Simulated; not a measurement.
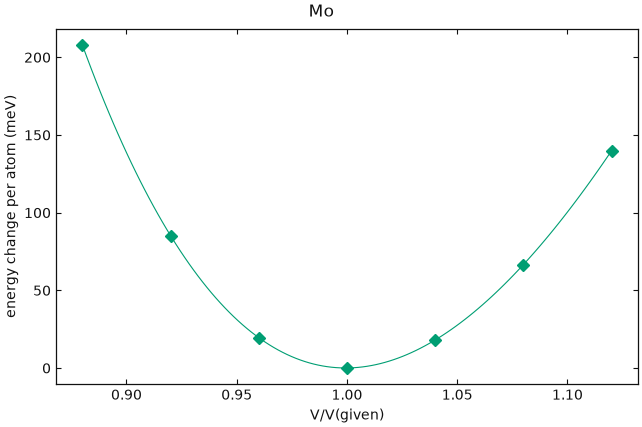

The picture above shows the energy change per atom against V/V(given) for Mo, space group P6/mmm (No. 191).

Structure:
```
Mo
1.0
     4.68415    0.00000    0.00000
    -2.34207    4.05659    0.00000
     0.00000    0.00000    2.57166
Mo
3
Direct
  0.00000 0.00000 0.00000
  0.33333 0.66667 0.50000
  0.66667 0.33333 0.50000
```

Calculation: plane-wave DFT, scalar-relativistic PAW made under PBE with cores redone for the functional, no dispersion; the given relaxed cell is scaled uniformly, energy at zero smearing counts from the unscaled cell, pressure at the given Fermi-Dirac smearing is positive in compression. Level: revPBE, no spin polarisation.

wave cutoff 420 eV; smearing width 0.1 eV; k mesh 9×9×14.

V(given) is 16.29 Å³/atom.

From this curve and the settings, what does the calculation give for the pressure at the same points?

The pressure falls from 38.39 GPa at V/V(given) 0.88 to −20.40 GPa at 1.12, and changes sign near 1.00.

| V/V(given) | pressure (GPa) |
| --- | --- |
| 0.88 | 38.39 |
| 0.92 | 22.88 |
| 0.96 | 10.29 |
| 1.00 | 0.06 |
| 1.04 | −8.24 |
| 1.08 | −14.97 |
| 1.12 | −20.40 |

Cost: 7 timed runs behind this (revPBE equation of state; inputs of 3 atoms) needed 2.6 to 4 s of wall time each (median 2.7 s), on 2 threads (processor not recorded). The program was a development build.
